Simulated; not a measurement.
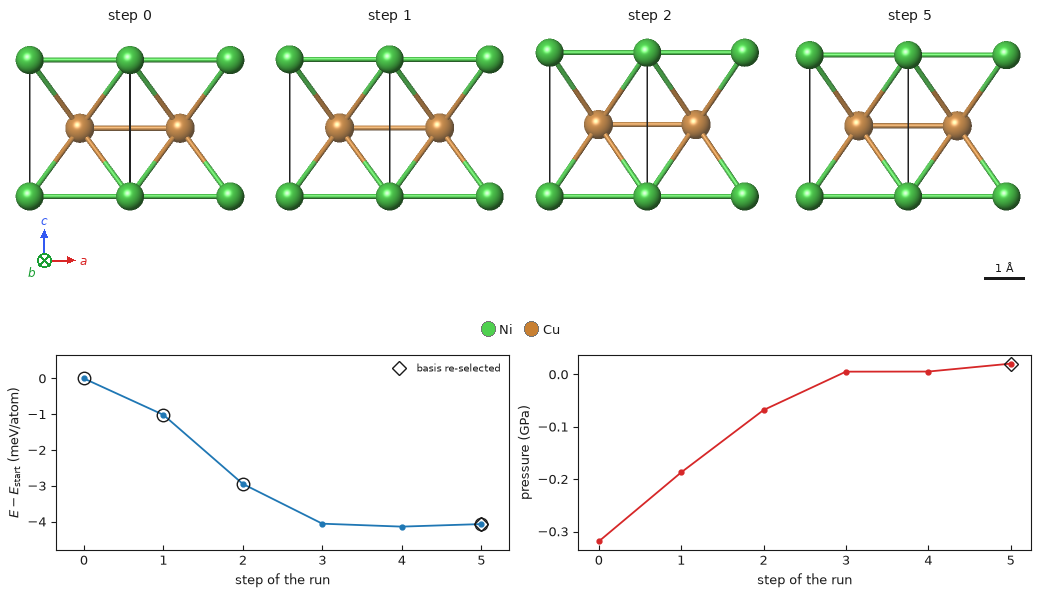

Frames of a relaxation of crystalline CuNi (built on the CuAu (L1_0) type), marked on the history of the run. A ball-and-stick model of the cell of the calculation, repeated 2 × 1 × 1 with one cell outlined, seen along the b axis.

Method: DFT PBE, scalar-relativistic, plane waves, PAW. Set-up: plane-wave cutoff 420 eV; k-point mesh 16 × 16 × 12; occupations gaussian; smearing width 0.1 eV; collinear spin; cell and atoms relaxed; force threshold 0.01 eV/Å; at most 80 steps.

### Describe the path.

The atoms keep their places relative to the cell (all moves are under 0.005 Å). Cell: a = b 2.557 → 2.508 Å (−1.9 %), c 3.478 → 3.604 Å (+3.6 %). Volume −0.3 %. Among the contacts that change: Ni–Ni 2.557 → 2.508 Å, Cu–Cu 2.557 → 2.508 Å, Cu–Ni 2.509 → 2.528 Å. The space group stays P4/mmm (No. 123). Over 4 accepted moves (5 points after the start) the energy falls by 4.1 meV per atom. All forces vanish by symmetry, so only the cell relaxes. Pressure: −0.32 GPa at the start and 0.02 GPa at the end. At 1 point the geometry stayed and the basis and grid were re-selected for the new cell (energy shift of 0.1 meV per atom at most each time). The program noted that the starting moments weren't kept. Energy changes below include the shifts from bases selected anew. From step 0 to 1: volume −0.1 %, energy −1.0 meV per atom. From step 1 to 2: volume −0.2 %, energy −1.9 meV per atom. From step 2 to 5: energy −1.1 meV per atom.

Timing: the PBE cell relaxation behind this (2 atoms in its input) took 3.7 min on one thread of Arm Neoverse V1, with a peak memory of 0.55 GiB. Command: `dft run input.yaml --threads 1 --pin off --max-ram 2560MiB --backend cpu --events-out ev --progress --plain --runs-dir out`. The host was shared with other jobs. The program was a development build.
